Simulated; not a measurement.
# Run report: Al2O3, geometry relaxation (part 3 of 3)

Continued. System: Al2O3 (5 atoms in the cell). Method: DFT PBE, scalar-relativistic, plane waves, PAW, spin-polarised; cutoff 420 eV, 12×12×6 k-mesh, Gaussian smearing of 0.1 eV, collinear spins. The structure was made by a generator, so it may or may not be a known phase.

Geometry of the input (Å; fractional positions):
```
4.2898  0.0000  0.0000
-2.1449  3.7150  0.0000
0.0000  0.0000  6.7887
Al 0.3333  0.6667  0.0000
Al 0.6667  0.3333  0.0000
O  0.0000  0.0000  0.4077
O  0.0000  0.0000  0.5923
O  0.0000  0.0000  0.0000
```

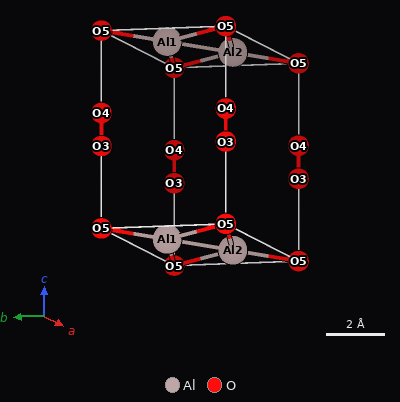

The geometry at step 8 of the log (ball-and-stick view of the cell of the calculation, seen at an oblique angle; atoms are numbered from 1 in the order of the input).

Output, continued:
```
  k-point 1 ↑: bands = ["-25.9271", "-16.1845", "-14.4194", "-7.2145", "-6.8554", "-6.8554", "-4.8620", "-2.4645", "-2.4645", "-1.9705", "-0.6039", "-0.6039", "1.5117", "1.5117", "1.8433", "4.1328", "4.8088", "7.8841"]
  k-point 2 ↑: bands = ["-25.9270", "-16.1865", "-14.4153", "-7.2219", "-6.8553", "-6.8553", "-4.8793", "-2.4679", "-2.4679", "-1.9214", "-0.5989", "-0.5989", "1.5123", "1.5123", "1.8053", "4.1357", "5.2375", "6.8196"]
  k-point 75 ↓: bands = ["-24.8434", "-16.0649", "-12.8023", "-6.3564", "-5.3246", "-5.3246", "-5.0543", "-5.0543", "-1.1614", "0.6184", "0.6184", "1.0335", "1.3450", "1.3450", "2.4955", "2.4955", "7.7398", "8.5935"]
--- Relaxed structure (11 steps of the walk, 10 accepted, 3 SCFs on fresh bases) ---
  F+E_penalty+E_count = -2768.53454203 eV   max|allowed force component| = 2.937e-3 eV/Å   (the final SCF, on the basis selected at the relaxed cell)
  cell:  # Å, volume = 123.7894 Å³
    - [4.358404408998658, 2.9329378067907825e-11, -2.2395602380393416e-34]
    - [-2.1792022045247297, 3.7744889381442768, -6.95110928941029e-34]
    - [-3.544187463501867e-34, -1.4748392993281958e-33, 7.524848848015174]
  atoms:
    - { symbol: Al, position: [0.3333333333333333, 0.6666666666666669, 6.3882633510401755e-21] }
    - { symbol: Al, position: [0.6666666666666667, 0.33333333333333337, 6.3882633510401755e-21] }
    - { symbol: O, position: [-4.244653385274902e-33, 2.405438834180283e-33, 0.4177413282726832] }
    - { symbol: O, position: [7.07994264841411e-33, -2.5713311675917832e-33, 0.5822586717273167] }
    - { symbol: O, position: [-2.6909978137817152e-33, -1.880113111726405e-33, 6.3882633510401755e-21] }
--- Löwdin populations: 5 sites ---
  site symbol       q [e]    m [muB]
     0     Al      2.5412    -0.0203
     1     Al      2.5412    -0.0203
     2      O      6.0144     0.8991
     3      O      6.0144     0.8991
     4      O      6.6390    -0.0044
  spilling = 0.010404 (of n_electrons = 24.000000)
```

Trajectory as extended XYZ (Å, eV, eV/Å), 14 frames, from step=1 to step=14:
```
5
Lattice="4.2898 0.0000 0.0000 -2.1449 3.7150 0.0000 0.0000 0.0000 6.7887" Properties=species:S:1:pos:R:3:forces:R:3 step=1 energy=-2768.47298 pressure_GPa=0.97
Al    0.0000    2.4767    0.0000    0.0000   0.0000   0.0000
Al    2.1449    1.2383    0.0000    0.0000   0.0000   0.0000
O     0.0000    0.0000    2.7676    0.0000   0.0000   0.4657
O     0.0000    0.0000    4.0211    0.0000   0.0000  -0.4657
O     0.0000    0.0000    0.0000    0.0000   0.0000   0.0000
5
Lattice="4.3133 0.0000 0.0000 -2.1566 3.7354 0.0000 0.0000 0.0000 7.0761" Properties=species:S:1:pos:R:3:forces:R:3 step=2 energy=-2768.49737 pressure_GPa=0.34
Al    0.0000    2.4903    0.0000    0.0000   0.0000   0.0000
Al    2.1566    1.2451    0.0000    0.0000   0.0000   0.0000
O     0.0000    0.0000    2.9149    0.0000   0.0000   0.2222
O     0.0000    0.0000    4.1612    0.0000   0.0000  -0.2222
O     0.0000    0.0000    0.0000    0.0000   0.0000   0.0000
5
Lattice="4.3341 0.0000 0.0000 -2.1670 3.7534 0.0000 0.0000 0.0000 7.1709" Properties=species:S:1:pos:R:3:forces:R:3 step=3 energy=-2768.49541 pressure_GPa=0.08
Al    0.0000    2.5023    0.0000    0.0000   0.0000   0.0000
Al    2.1670    1.2511    0.0000    0.0000   0.0000   0.0000
O     0.0000    0.0000    2.9663    0.0000   0.0000  -0.1687
O     0.0000    0.0000    4.2046    0.0000   0.0000   0.1687
O     0.0000    0.0000    0.0000    0.0000   0.0000   0.0000
5
Lattice="4.3338 0.0000 0.0000 -2.1669 3.7532 0.0000 0.0000 0.0000 7.1734" Properties=species:S:1:pos:R:3:forces:R:3 step=4 energy=-2768.49559 pressure_GPa=-0.05
Al    0.0000    2.5021    0.0000    0.0000   0.0000   0.0000
Al    2.1669    1.2511    0.0000    0.0000   0.0000   0.0000
O     0.0000    0.0000    2.9656    0.0000   0.0000   0.0462
O     0.0000    0.0000    4.2078    0.0000   0.0000  -0.0462
O     0.0000    0.0000    0.0000    0.0000   0.0000   0.0000
5
Lattice="4.3327 0.0000 0.0000 -2.1664 3.7522 0.0000 0.0000 0.0000 7.1725" Properties=species:S:1:pos:R:3:forces:R:3 step=5 energy=-2768.49577 pressure_GPa=0.00
Al    0.0000    2.5015    0.0000    0.0000   0.0000   0.0000
Al    2.1664    1.2507    0.0000    0.0000   0.0000   0.0000
O     0.0000    0.0000    2.9656    0.0000   0.0000   0.0003
O     0.0000    0.0000    4.2069    0.0000   0.0000  -0.0003
O     0.0000    0.0000    0.0000    0.0000   0.0000   0.0000
5
Lattice="4.3327 0.0000 0.0000 -2.1664 3.7522 0.0000 0.0000 0.0000 7.1725" Properties=species:S:1:pos:R:3:forces:R:3 step=6 energy=-2768.52420 pressure_GPa=0.37
Al    0.0000    2.5015    0.0000    0.0000   0.0000   0.0000
Al    2.1664    1.2507    0.0000    0.0000   0.0000   0.0000
O     0.0000    0.0000    2.9656    0.0000   0.0000   0.0191
O     0.0000    0.0000    4.2069    0.0000   0.0000  -0.0191
O     0.0000    0.0000    0.0000    0.0000   0.0000   0.0000
5
Lattice="4.3451 0.0000 0.0000 -2.1725 3.7629 0.0000 0.0000 0.0000 7.2947" Properties=species:S:1:pos:R:3:forces:R:3 step=7 energy=-2768.52439 pressure_GPa=0.15
Al    0.0000    2.5086    0.0000    0.0000   0.0000   0.0000
Al    2.1725    1.2543    0.0000    0.0000   0.0000   0.0000
O     0.0000    0.0000    3.0273    0.0000   0.0000   0.0131
O     0.0000    0.0000    4.2674    0.0000   0.0000  -0.0131
O     0.0000    0.0000    0.0000    0.0000   0.0000   0.0000
5
Lattice="4.3534 0.0000 0.0000 -2.1767 3.7701 0.0000 0.0000 0.0000 7.4063" Properties=species:S:1:pos:R:3:forces:R:3 step=8 energy=-2768.52078 pressure_GPa=0.02
Al    0.0000    2.5134    0.0000    0.0000   0.0000   0.0000
Al    2.1767    1.2567    0.0000    0.0000   0.0000   0.0000
O     0.0000    0.0000    3.0840    0.0000   0.0000  -0.0407
O     0.0000    0.0000    4.3223    0.0000   0.0000   0.0407
O     0.0000    0.0000    0.0000    0.0000   0.0000   0.0000
5
Lattice="4.3526 0.0000 0.0000 -2.1763 3.7695 0.0000 0.0000 0.0000 7.4155" Properties=species:S:1:pos:R:3:forces:R:3 step=9 energy=-2768.52056 pressure_GPa=-0.02 accepted=F
Al    0.0000    2.5130    0.0000    0.0000   0.0000   0.0000
Al    2.1763    1.2565    0.0000    0.0000   0.0000   0.0000
O     0.0000    0.0000    3.0878    0.0000   0.0000   0.0489
O     0.0000    0.0000    4.3277    0.0000   0.0000  -0.0489
O     0.0000    0.0000    0.0000    0.0000   0.0000   0.0000
5
Lattice="4.3531 0.0000 0.0000 -2.1765 3.7699 0.0000 0.0000 0.0000 7.4108" Properties=species:S:1:pos:R:3:forces:R:3 step=10 energy=-2768.52068 pressure_GPa=0.00
Al    0.0000    2.5133    0.0000    0.0000   0.0000   0.0000
Al    2.1765    1.2566    0.0000    0.0000   0.0000   0.0000
O     0.0000    0.0000    3.0859    0.0000   0.0000   0.0001
O     0.0000    0.0000    4.3249    0.0000   0.0000  -0.0001
O     0.0000    0.0000    0.0000    0.0000   0.0000   0.0000
5
Lattice="4.3531 0.0000 0.0000 -2.1765 3.7699 0.0000 0.0000 0.0000 7.4108" Properties=species:S:1:pos:R:3:forces:R:3 step=11 energy=-2768.53327 pressure_GPa=0.07
Al    0.0000    2.5133    0.0000    0.0000   0.0000   0.0000
Al    2.1765    1.2566    0.0000    0.0000   0.0000   0.0000
O     0.0000    0.0000    3.0859    0.0000   0.0000   0.0080
O     0.0000    0.0000    4.3249    0.0000   0.0000  -0.0080
O     0.0000    0.0000    0.0000    0.0000   0.0000   0.0000
5
Lattice="4.3565 0.0000 0.0000 -2.1782 3.7728 0.0000 0.0000 0.0000 7.4889" Properties=species:S:1:pos:R:3:forces:R:3 step=12 energy=-2768.53139 pressure_GPa=0.03
Al    0.0000    2.5152    0.0000    0.0000   0.0000   0.0000
Al    2.1782    1.2576    0.0000    0.0000   0.0000   0.0000
O     0.0000    0.0000    3.1254    0.0000   0.0000  -0.0092
O     0.0000    0.0000    4.3635    0.0000   0.0000   0.0092
O     0.0000    0.0000    0.0000    0.0000   0.0000   0.0000
5
Lattice="4.3584 0.0000 0.0000 -2.1792 3.7745 0.0000 0.0000 0.0000 7.5248" Properties=species:S:1:pos:R:3:forces:R:3 step=13 energy=-2768.53006 pressure_GPa=0.00
Al    0.0000    2.5163    0.0000    0.0000   0.0000   0.0000
Al    2.1792    1.2582    0.0000    0.0000   0.0000   0.0000
O     0.0000    0.0000    3.1434    0.0000   0.0000  -0.0054
O     0.0000    0.0000    4.3814    0.0000   0.0000   0.0054
O     0.0000    0.0000    0.0000    0.0000   0.0000   0.0000
5
Lattice="4.3584 0.0000 0.0000 -2.1792 3.7745 0.0000 0.0000 0.0000 7.5248" Properties=species:S:1:pos:R:3:forces:R:3 step=14 energy=-2768.53454 pressure_GPa=0.01
Al    0.0000    2.5163    0.0000    0.0000   0.0000   0.0000
Al    2.1792    1.2582    0.0000    0.0000   0.0000   0.0000
O     0.0000    0.0000    3.1434    0.0000   0.0000  -0.0029
O     0.0000    0.0000    4.3814    0.0000   0.0000   0.0029
O     0.0000    0.0000    0.0000    0.0000   0.0000   0.0000
```

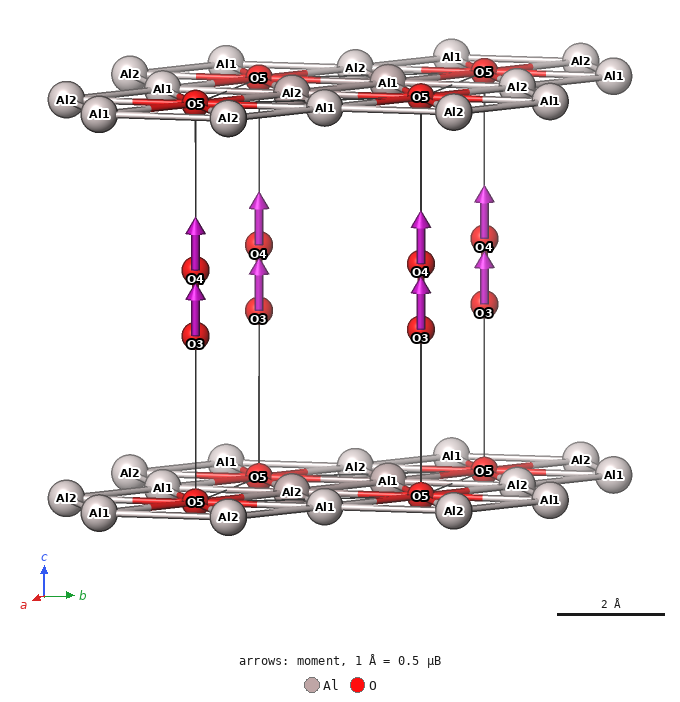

Magnetic moments of the sites as pink arrows (ball-and-stick view of the cell of the calculation, seen slightly off an axis; neighbours outside the cell are drawn fainter; atoms are numbered from 1 in the order of the input); small moments hardly show. The run is collinear, so the axis drawn is arbitrary. Site moments: O3, O4 (0.51 μB). They are counted near the atoms and needn't add up to the moment of the cell.

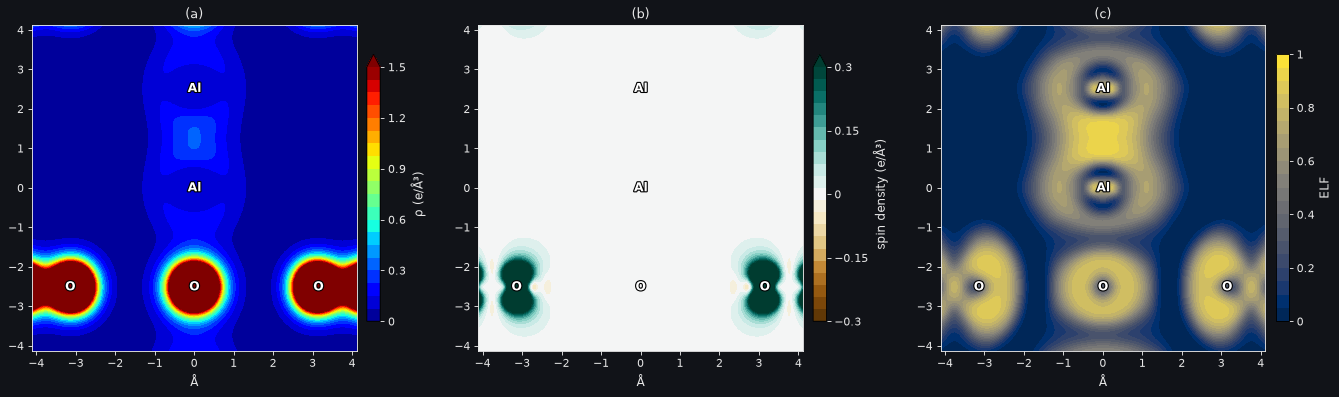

(a) valence charge density (pseudo); (b) spin density; (c) ELF on the (110) plane of the conventional cell. The plane passes through Al and O nuclei. Al–Al (2.52 Å): ρ is about 0.31 e/Å³ halfway, a local maximum along the line; the ELF peaks at about 0.95 between the atoms, as expected for localised, shared-pair bonding. The density dies away to nearly zero in the voids. The cell of the calculation (5 atoms) carries 1.8 μB net. In a PAW calculation such maps are meaningful between the atoms, not at the nuclei.

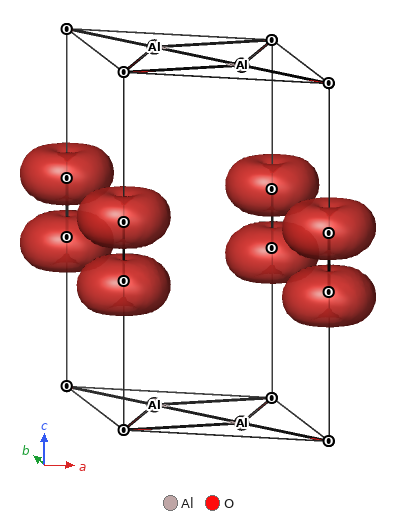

Isosurface of the spin density (up minus down) at +0.06 e/Å³ (red), seen slightly off an axis. Sticks mark near contacts. The outline is the cell set on symmetry axes. The cell of the calculation (5 atoms) carries 1.8 μB net.

Cost: the PBE cell relaxation behind this (5 atoms in its input) took 6 min of wall time on one thread of Arm Neoverse V2, with a peak memory of 0.55 GiB. The command was `dft run input.yaml --threads 1 --pin off --max-ram 2048MiB --backend cpu --events-out ev --progress --plain --runs-dir out`. The host was shared, so the time is rough. The program was a development build.
